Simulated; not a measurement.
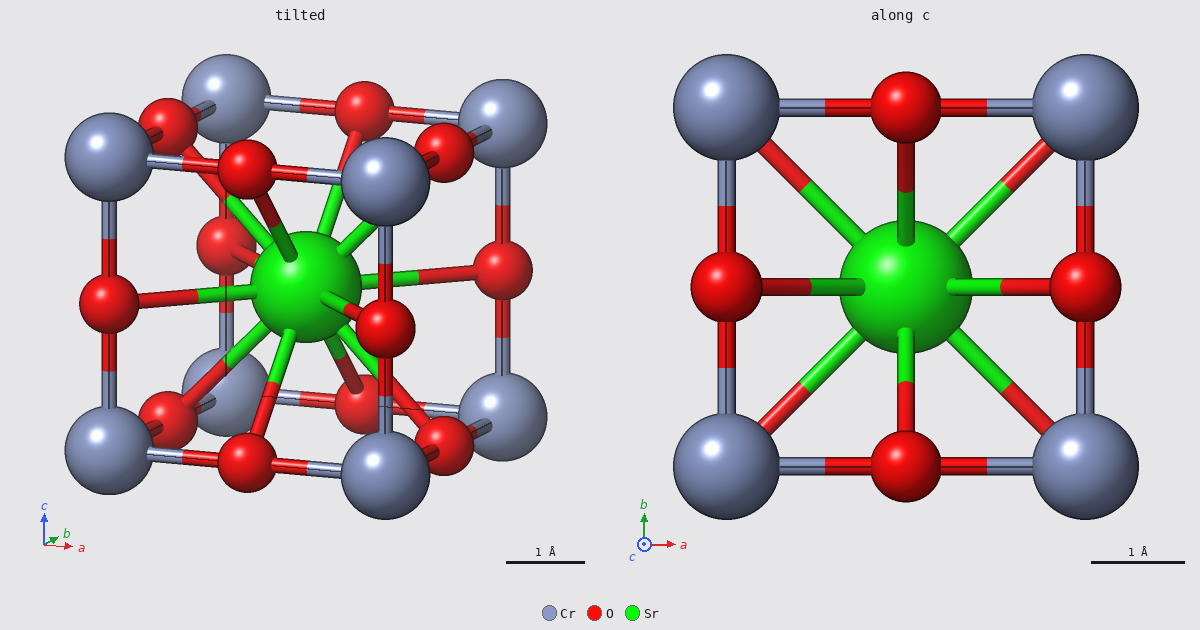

A ball-and-stick rendering, viewed slightly off an axis and along the c axis. Thin lines show the conventional unit cell, with boundary atoms drawn in all their periodic places. Cell: a = 3.89 Å, b = 3.89 Å, c = 3.89 Å, α = 90.00°, β = 90.00°, γ = 90.00°.

The picture shows a generated cell, made by putting these elements into a known structure type (the compound may or may not exist in this form); the geometry isn't optimised. A calculation with the program used it as input.

**Give a description of the structure.**

Chemical formula SrCrO$_{3}$. It is primitive cubic, space group Pm-3m (No. 221). Prototype: cubic perovskite. Atoms per cell: 5 (1 Sr, 1 Cr, 3 O). Cr is coordinated by six O in an octahedral arrangement at about 1.9 Å. O is linked to four Sr and two Cr in a distorted octahedral arrangement (about 2.8 Å to Sr, 1.9 Å to Cr). The coordination shell of Sr holds twelve O in a cuboctahedral arrangement at about 2.8 Å. The bonds build a three-dimensional framework.

The numbers come from DFT, PAW plane waves, r2SCAN, using plane-wave cutoff 500 eV, k-points about 0.27 Å⁻¹ apart, Fermi-Dirac smearing of 0.041 eV, collinear spins.

**Which atoms carry magnetic moments in this run, and how do they order?**

The state reached is antiferromagnetic. Sizes: Cr 1.7 μB; net moment 0.0 μB in the run's cell of 10 atoms.

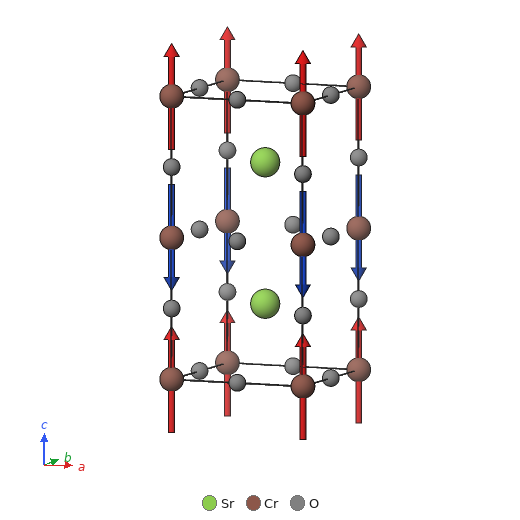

Site moments above 0.25 μB as arrows, small induced ones on non-metal atoms left out (red along the largest or up, blue against, purple across). The run's cell of 10 atoms is drawn, so axes and origin can differ from the first picture.

**What is the electronic character?**

A metal: bands cross the Fermi level.

**How charged are the atoms, by the Bader scheme?**

Sr +1.64 e; Cr +2.04 e; O -1.25 to -1.22 e.

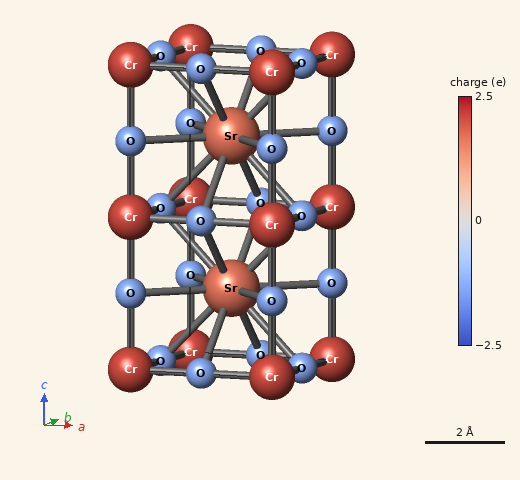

The atoms coloured by those charges. The run's cell of 10 atoms is drawn, so axes and origin can differ from the first picture.

**Is this the optimised geometry for these settings?**

No. All forces vanish to within 0.01 eV/Å. The pressure is -10.4 GPa, so the cell would contract.

The run behind this (10 atoms in its input) took 1.9 min of wall time on 2 threads (processor not recorded). The program was a development build.
